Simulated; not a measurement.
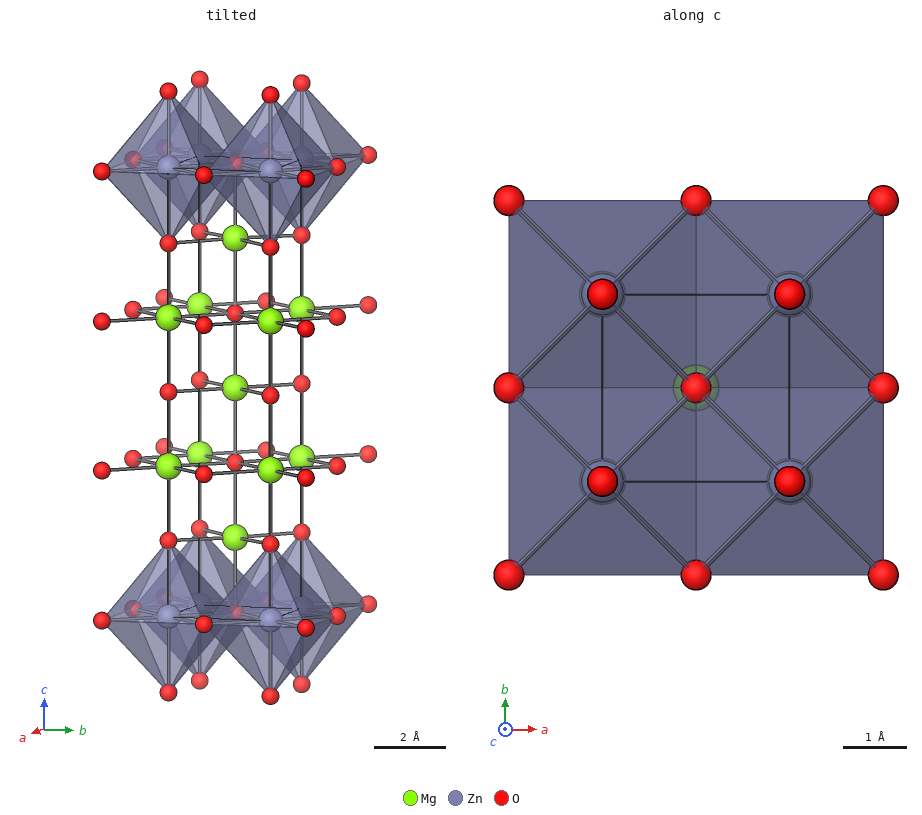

An orthographic polyhedral view of the structure, slightly off an axis and along the c axis. The conventional unit cell is outlined; an atom on or near a face, edge or corner is repeated at each equivalent position. Some atoms of the next cells are drawn as well.

Mg5ZnO6, space group P4/mmm (No. 123), a = 3.019 Å, b = 3.019 Å, c = 12.799 Å, α = 90.00°, β = 90.00°, γ = 90.00°. The structure was taken from a structure type filled with these elements by a generator (whether the compound takes this form wasn't checked). Earlier steps of the study, as a rule a relaxation of our own, may have changed the cell and positions, so they can lie some per cent off the listed ones. The program was used for an electronic-structure calculation on it.

This one geometry was computed with an electronic-structure code (DFT, plane waves, PAW) at three levels of theory: LDA, PBE and r2SCAN.

Q: Which level gives the highest pressure at this volume, and what does that say about its equilibrium volume?

A: Highest: PBE (0.0 GPa), which points to the largest equilibrium volume. Lowest, with the smallest volume: LDA (-10.8 GPa). Levels within 0.5 GPa of each other can't be told apart.

Q: How does the band gap change with the level of theory?

A: LDA: a gap of 2.62 eV, indirect; PBE: a gap of 2.68 eV, indirect; r2SCAN: a gap of 3.37 eV, indirect.

Q: Collect the results in a table.

A:
| level | cutoff (eV) | k-mesh of the run's cell | gap (eV) | pressure (GPa) |
| --- | --- | --- | --- | --- |
| LDA | 420 | 8×8×2 | 2.62 | -10.8 |
| PBE | 420 | 8×8×2 | 2.68 | 0.0 |
| r2SCAN | 500 | 8×8×2 | 3.37 | -5.8 |

Gaps are taken on the k-mesh, the band path or extra points of each run.

Wall times with 12 atoms in the input: LDA single point, 1.7 min; PBE single point, 2 min; r2SCAN single point, 2.8 min. They ran on one thread of Intel Xeon at 2.5 GHz (Skylake/Cascade Lake). Launch command: `dft run input.yaml --threads 1 --pin off --max-ram 2560MiB --backend cpu --events-out ev --progress --plain --runs-dir out`. This isn't a like-for-like benchmark. The hosts were shared, and the program was a development build.
